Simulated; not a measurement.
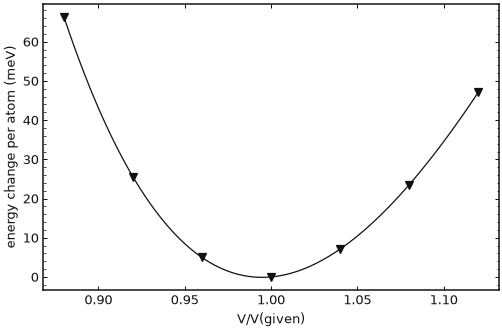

The plot gives the computed energy change per atom against V/V(given) for Zn, space group Fm-3m (No. 225).

Starting cell:
```xyz
1
Lattice="0.0000 1.9215 1.9215 1.9215 0.0000 1.9215 1.9215 1.9215 0.0000" Properties=species:S:1:pos:R:3 pbc="T T T"
Zn    0.0000    0.0000    0.0000
```

Computed with an electronic-structure code: plane-wave DFT, scalar-relativistic PAW made under PBE with cores redone for the functional, no dispersion; the given relaxed cell is scaled uniformly, energy at zero smearing counts from the unscaled cell, pressure at the given Fermi-Dirac smearing is positive in compression. Level: PBEsol, no spin polarisation.

- wave cutoff: 420 eV
- smearing width: 0.1 eV
- k mesh: 16×16×16

V(given) is 14.19 Å³/atom.

> How stiff is the solid, and where is its volume at rest?

A third-order Birch–Murnaghan fit gives V0 = 14.12 Å³/atom, B0 = 87.2 GPa and B′ = 5.4.

Timing: 7 timed runs behind this (PBEsol equation of state) took 0.87 to 2 s of wall time each (median 1.1 s), on 2 threads of Intel Xeon Platinum 8488C (Sapphire Rapids). The hosts were shared, and the program was a development build.
